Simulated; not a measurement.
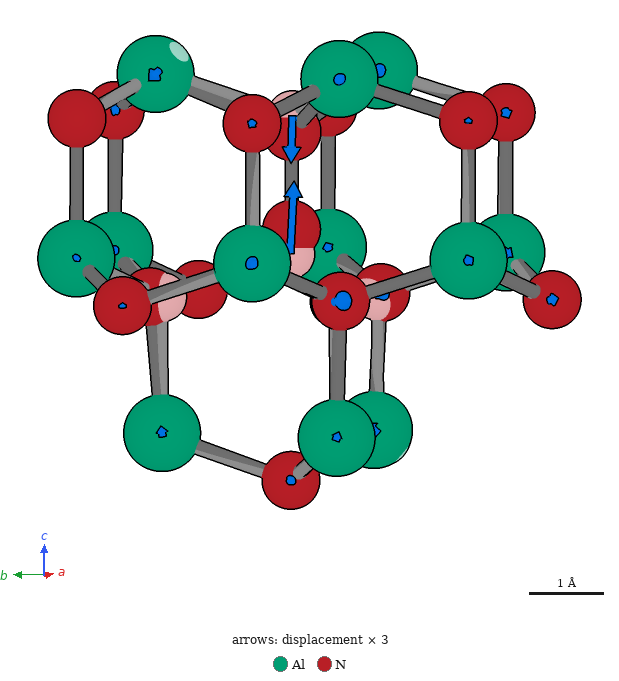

This is a relaxation of a defect cell of composition Al₄₇N₄₉. The starting structure is drawn faded, the final one solid; blue arrows show the displacements, 3 times their true length.

The picture is a ball-and-stick view of the atoms within 4.2 Å of the atom that moves most (axes of the cell of the calculation (origin shifted)), seen from a free direction.

Theory: DFT, PBEsol, PAW, plane waves. (plane-wave cutoff 420 eV; k-point mesh 1 × 1 × 1; mesh shifted by (0.25, 0.25, 0.25); no spin polarisation; atoms relaxed in a fixed cell; force threshold 0.03 eV/Å; at most 80 steps)

Question: Which element moves most?

Answer: Nitrogen: up to 0.34 Å, against 0.09 Å for aluminium.

Question: What happened in the run?

Answer: The atom that moves furthest is an N atom (0.34 Å along +c). By element the largest moves are N 0.34 Å, Al 0.09 Å. The cell doesn't change. Among the contacts that change: N–N 1.898 → 1.333 Å, Al–N 1.890 → 2.028 Å, Al–N 1.964 → 1.837 Å, Al–N 1.932 → 2.041 Å. New near contacts form, among them: N–N (1.90 → 1.33 Å). Bond angles that change, for instance: Al–N–Al 108.0° → 117.2°, Al–N–Al 110.6° → 117.5°, Al–N–Al 110.4° → 117.1°. The energy falls by 1.691 eV per cell of the calculation in 8 geometry steps. Largest force component: 1.6 eV/Å at the start, 0.0085 eV/Å at the end.

Timing: the PBEsol relaxation behind this (96 atoms in its input) took 5.8 s of wall time on one NVIDIA GB200 GPU, with 8 threads of Arm Neoverse V2. Command: `dft run in.yaml --threads 8 --pin off --max-ram 118750MiB --runs-dir r --events-out ev --progress --plain --backend cuda --devices 0, --max-vram 170GiB`. The host was shared with other jobs. The program was a development build.
